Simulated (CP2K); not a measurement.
## Single-point calculation of GaN

GaN (P6₃/mmc, 4 atoms in the cell), computed with with the settings of its input (CP2K 2026.2).

The structure was built on a prototype by a generator. Some settings of this run were made unusual or wrong on purpose. The geometry comes from this level: r2SCAN.

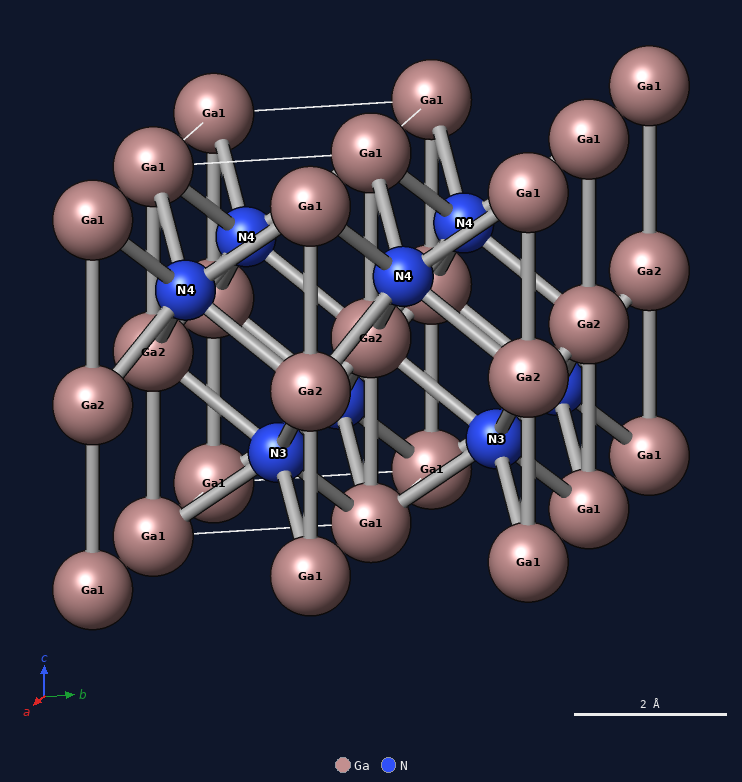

*The structure as given in the input (ball-and-stick view of the cell of the calculation, repeated 2 × 2 × 1, seen slightly off an axis; atoms are numbered from 1 in the order of the input). An atom can appear more than once, as a periodic image.*

### The input
```
&GLOBAL
 PROJECT run
 RUN_TYPE ENERGY_FORCE
 PRINT_LEVEL LOW
&END GLOBAL
&FORCE_EVAL
 METHOD QS
 STRESS_TENSOR ANALYTICAL
 &DFT
  BASIS_SET_FILE_NAME BASIS_MOLOPT
  POTENTIAL_FILE_NAME GTH_POTENTIALS
  &QS
   EXTRAPOLATION USE_GUESS
  &END QS
  &MGRID
   CUTOFF 30
   REL_CUTOFF 50
  &END MGRID
  &XC
   &XC_FUNCTIONAL PBE
   &END XC_FUNCTIONAL
  &END XC
  &KPOINTS
   SCHEME MONKHORST-PACK 5 5 5
   SYMMETRY F
   FULL_GRID F
  &END KPOINTS
  &SCF
   ADDED_MOS 10
   EPS_SCF 1e-6
   MAX_SCF 80
   &DIAGONALIZATION
   &END DIAGONALIZATION
   &MIXING
    METHOD BROYDEN_MIXING
    ALPHA 0.3
   &END MIXING
   &SMEAR
    METHOD FERMI_DIRAC
    ELECTRONIC_TEMPERATURE [K] 232
   &END SMEAR
   &PRINT
    &ITERATION_INFO
    &END ITERATION_INFO
   &END PRINT
  &END SCF
  &PRINT
   &BAND_STRUCTURE
    FILE_NAME bands.bs
    ADDED_MOS 6
    &KPOINT_SET
     UNITS B_VECTOR
     SPECIAL_POINT 0.00000000 0.00000000 0.00000000
     NPOINTS 0
    &END KPOINT_SET
    &KPOINT_SET
     UNITS B_VECTOR
     SPECIAL_POINT 0.50000000 0.00000000 0.00000000
     NPOINTS 0
    &END KPOINT_SET
    &KPOINT_SET
     UNITS B_VECTOR
     SPECIAL_POINT 0.33333333 0.33333333 0.00000000
     NPOINTS 0
    &END KPOINT_SET
    &KPOINT_SET
     UNITS B_VECTOR
     SPECIAL_POINT 0.00000000 0.00000000 0.50000000
     NPOINTS 0
    &END KPOINT_SET
    &KPOINT_SET
     UNITS B_VECTOR
     SPECIAL_POINT 0.50000000 0.00000000 0.50000000
     NPOINTS 0
    &END KPOINT_SET
    &KPOINT_SET
     UNITS B_VECTOR
     SPECIAL_POINT 0.33333333 0.33333333 0.50000000
     NPOINTS 0
    &END KPOINT_SET
    &KPOINT_SET
     UNITS B_VECTOR
     SPECIAL_POINT 0.00000000 0.14843800 0.00000000
     NPOINTS 0
    &END KPOINT_SET
   &END BAND_STRUCTURE
  &END PRINT
 &END DFT
 &SUBSYS
  &CELL
   A 2.96720354 0.00000000 0.00000000
   B -1.48360177 2.56967364 0.00000000
   C 0.00000000 0.00000000 5.03292552
  &END CELL
  &COORD
   SCALED
   Ga 0.00000000 -0.00000000 -0.00000000
   Ga -0.00000000 0.00000000 0.50000000
   N 0.33333333 0.66666667 0.25000000
   N 0.66666667 0.33333333 0.75000000
  &END COORD
  &KIND Ga
   BASIS_SET SZV-MOLOPT-SR-GTH
   POTENTIAL GTH-PBE
  &END KIND
  &KIND N
   BASIS_SET SZV-MOLOPT-SR-GTH
   POTENTIAL GTH-PBE
  &END KIND
 &END SUBSYS
 &PRINT
  &STRESS_TENSOR
  &END STRESS_TENSOR
  &FORCES
  &END FORCES
 &END PRINT
&END FORCE_EVAL
```

Machine: 2 threads of Arm Neoverse V1, 24 GiB of memory available, shared host.

Launched with:
```bash
cp2k.psmp -i run.inp
```

### What the program printed
```
fl47fr

 CP2K| version string:                                       CP2K version 2026.2
 CP2K|            -lib tblite libvori libbqb
 CP2K| Input file name                                                   run.inp

 GLOBAL| Force Environment number                                              1
 GLOBAL| Cholesky decomposition library                                ScaLAPACK
 GLOBAL| Direct generalized diagonalization requested                          F
 GLOBAL| Matrix multiplication library                                 ScaLAPACK

 GENERATE|  Preliminary Number of Bonds generated:                             0
 GENERATE|  Achieved consistency in connectivity generation.

 *******************************************************************************
 *******************************************************************************
 **                                                                           **
 **     #####                         ##              ##                      **
 **    ##   ##            ##          ##              ##                      **
 **   ##     ##                       ##            ######                    **
 **   ##     ##  ##   ##  ##   #####  ##  ##   ####   ##    #####    #####    **
 **   ##     ##  ##   ##  ##  ##      ## ##   ##      ##   ##   ##  ##   ##   **
 **   ##  ## ##  ##   ##  ##  ##      ####     ###    ##   ######   ######    **
 **    ##  ###   ##   ##  ##  ##      ## ##      ##   ##   ##       ##        **
 **     #######   #####   ##   #####  ##  ##  ####    ##    #####   ##        **
 **           ##                                                    ##        **
 **                                                                           **
 **                                                ... make the atoms dance   **
 **                                                                           **
 **                      J. Chem. Phys. 152, 194103 (2020)                    **
 **                                                                           **
 *******************************************************************************

 *** available. The full set of unoccupied MOs will be used. Use           ***
 *** 'ADDED_MOS -1' to always use all available MOs and to get rid of this ***
 *** warning.                                                              ***

 TOTAL NUMBERS AND MAXIMUM NUMBERS

  Total number of            - Atomic kinds:                                   2
                             - Atoms:                                          4
                             - Shell sets:                                     4
                             - Shells:                                        10
                             - Primitive Cartesian functions:                 22
                             - Cartesian basis functions:                     28
                             - Spherical basis functions:                     26

  Maximum angular momentum of- Orbital basis functions:                        2
                             - Local part of the GTH pseudopotential:          2
                             - Non-local part of the GTH pseudopotential:      4

 SCF PARAMETERS         Density guess:                                    ATOMIC
                        --------------------------------------------------------
                        max_scf:                                              80
                        max_scf_history:                                       0
                        max_diis:                                              4
                        --------------------------------------------------------
                        eps_scf:                                        1.00E-06
                        eps_scf_history:                                0.00E+00
                        eps_diis:                                       1.00E-01
                        eps_eigval:                                     1.00E-05
                        --------------------------------------------------------
                        level_shift [a.u.]:                             0.000000
                        added MOs                                         8    0
                        --------------------------------------------------------
                        Mixing method:                            BROYDEN_MIXING
                                                charge density mixing in g-space
                        --------------------------------------------------------
                        Smear method:                                FERMI_DIRAC
                        Electronic temperature [K]:                        232.0
                        Electronic temperature [a.u.]:                  7.35E-04
                        Accuracy threshold:                             1.00E-10
                        --------------------------------------------------------
                        No outer SCF

 Extrapolation method: initial_guess

 Number of electrons:                                                         36
 Number of occupied orbitals:                                                 18
 Number of molecular orbitals:                                                26

 Number of orbital functions:                                                 26
 Number of independent orbital functions:                                     26

 SCF WAVEFUNCTION OPTIMIZATION

  ------------------------------------------------------------------------------
     1 NoMix/Diag. 0.30E+00    0.3     2.11510783      -160.0676148242 -1.60E+02
     2 Broy./Diag. 0.30E+00    0.5     1.02389279      -168.1318721986 -8.06E+00
     3 Broy./Diag. 0.30E+00    0.5     0.46299301      -166.1528068188  1.98E+00
     4 Broy./Diag. 0.30E+00    0.5     0.91685539      -165.1295484636  1.02E+00
     5 Broy./Diag. 0.30E+00    0.5     0.22900453      -164.2461334602  8.83E-01
     6 Broy./Diag. 0.30E+00    0.5     0.37929418      -164.1014871348  1.45E-01
     7 Broy./Diag. 0.30E+00    0.6     0.19544635      -163.5001412977  6.01E-01
     8 Broy./Diag. 0.30E+00    0.5     0.02463823      -164.0561445103 -5.56E-01
     9 Broy./Diag. 0.30E+00    0.5     0.01013552      -164.1151578450 -5.90E-02
    10 Broy./Diag. 0.30E+00    0.4     0.00692929      -164.1158521529 -6.94E-04
    11 Broy./Diag. 0.30E+00    0.5     0.00769351      -164.1011889461  1.47E-02
    12 Broy./Diag. 0.30E+00    0.5     0.00269002      -164.0934323837  7.76E-03
    13 Broy./Diag. 0.30E+00    0.5     0.00031884      -164.0930961196  3.36E-04
    14 Broy./Diag. 0.30E+00    0.5     0.00005330      -164.0938434305 -7.47E-04
    15 Broy./Diag. 0.30E+00    0.5     0.00001883      -164.0936695900  1.74E-04
    16 Broy./Diag. 0.30E+00    0.5     0.00001176      -164.0936552704  1.43E-05
    17 Broy./Diag. 0.30E+00    0.5     0.00003522      -164.0936460802  9.19E-06
    18 Broy./Diag. 0.30E+00    0.5     0.00002346      -164.0936389818  7.10E-06
    19 Broy./Diag. 0.30E+00    0.4     0.00000159      -164.0936384583  5.23E-07
    20 Broy./Diag. 0.30E+00    0.5     0.00000042      -164.0936403300 -1.87E-06

  *** SCF run converged in    20 steps ***

  Electronic density on regular grids:        -37.5824766347       -1.5824766347
  Core density on regular grids:               36.1860016971        0.1860016971
  Total charge density on r-space grids:       -1.3964749376
  Total charge density g-space grids:          -1.3964749376

  Overlap energy of the core charge distribution:               0.00000000073519
  Self energy of the core charge distribution:               -244.28907363779862
  Core Hamiltonian energy:                                     64.45797710634066
  Hartree energy:                                              41.39498186657649
  Exchange-correlation energy:                                -25.65735002639503
  Electronic entropic energy:                                  -0.00017563948673
  Fermi energy:                                                 0.64175125658081

  Total energy:                                              -164.09364033001427
  Total energy (extrapolated to T->0):                       -164.09355251027091

 KPOINTS| Band Structure Calculation
 KPOINTS| Number of k-point sets                                               7
 KPOINTS| Number of added MOs/bands                                            6
 KPOINTS| Number of k-points in set    1                                       1
 KPOINTS| In units of b-vector [2pi/Bohr]
 KPOINTS| Special point     1 not specifi     0.000000     0.000000     0.000000
 KPOINTS| Time for k-point line                                            0.003
 KPOINTS| Number of k-points in set    2                                       1
 KPOINTS| In units of b-vector [2pi/Bohr]
 KPOINTS| Special point     1 not specifi     0.500000     0.000000     0.000000
 KPOINTS| Time for k-point line                                            0.003
 KPOINTS| Number of k-points in set    3                                       1
 KPOINTS| In units of b-vector [2pi/Bohr]
 KPOINTS| Special point     1 not specifi     0.333333     0.333333     0.000000
 KPOINTS| Time for k-point line                                            0.003
 KPOINTS| Number of k-points in set    4                                       1
 KPOINTS| In units of b-vector [2pi/Bohr]
 KPOINTS| Special point     1 not specifi     0.000000     0.000000     0.500000
 KPOINTS| Time for k-point line                                            0.003
 KPOINTS| Number of k-points in set    5                                       1
 KPOINTS| In units of b-vector [2pi/Bohr]
 KPOINTS| Special point     1 not specifi     0.500000     0.000000     0.500000
 KPOINTS| Time for k-point line                                            0.003
 KPOINTS| Number of k-points in set    6                                       1
 KPOINTS| In units of b-vector [2pi/Bohr]
 KPOINTS| Special point     1 not specifi     0.333333     0.333333     0.500000
 KPOINTS| Time for k-point line                                            0.003
 KPOINTS| Number of k-points in set    7                                       1
 KPOINTS| In units of b-vector [2pi/Bohr]
 KPOINTS| Special point     1 not specifi     0.000000     0.148438     0.000000
 KPOINTS| Time for k-point line                                            0.003

 ENERGY| Total FORCE_EVAL ( QS ) energy [hartree]           -164.093640787379144

 FORCES| Atomic forces [hartree/bohr]
 FORCES|   Atom     x               y               z               |f|
 FORCES|      1  2.13688428E-08  1.34831852E-08  5.99312355E-08   6.50398086E-08
 FORCES|      2 -2.37829077E-08  2.86270584E-08  7.28669177E-08   8.18212862E-08
 FORCES|      3 -1.58757487E-03  9.16823007E-04 -5.82014957E-07   1.83329177E-03
 FORCES|      4  1.58759190E-03 -9.16828952E-04  5.97711064E-07   1.83330950E-03
 FORCES| Sum     1.46198980E-08  3.61653006E-08  1.48494261E-07
 FORCES| Total atomic force                                       1.53532459E-07

 STRESS| Analytical stress tensor [bar]
 STRESS|                        x                   y                   z
 STRESS|      x       -3.40955292266E+07  -1.17260022171E+06  -4.01960923197E-02
 STRESS|      y       -1.17260022171E+06  -3.54495409403E+07  -2.56024983966E-01
 STRESS|      z       -4.01960923197E-02  -2.56024983966E-01   2.18141122504E+07
 STRESS| 1/3 Trace                                            -1.59103193055E+07
 STRESS| Determinant                                           2.63360875822E+22

 STRESS| Eigenvectors and eigenvalues of the analytical stress tensor [bar]
 STRESS|                        1                   2                   3
 STRESS| Eigenvalues  -3.61265395924E+07  -3.34185305746E+07   2.18141122504E+07
 STRESS|      x           0.499998669730      0.866026171815     -0.000000000625
 STRESS|      y           0.866026171815     -0.499998669730     -0.000000004458
 STRESS|      z           0.000000004174     -0.000000001687      1.000000000000
```

### Outcome

- outcome: converged
- space group (tolerance 0.01 Å): P6₃/mmc (194)
- electrons treated: 36
- free energy: −4465.2154 eV
- band gap: none (metallic)
- pressure: −1591.03 GPa
- largest force (length of the vector): 0.094 eV/Å
- wall time: 11 s (CPU time 18 s)
- peak memory: 0.16 GiB

Some settings of this run were drawn to be unusual or wrong. It converged; results that depend on the unusual settings are not reference values.
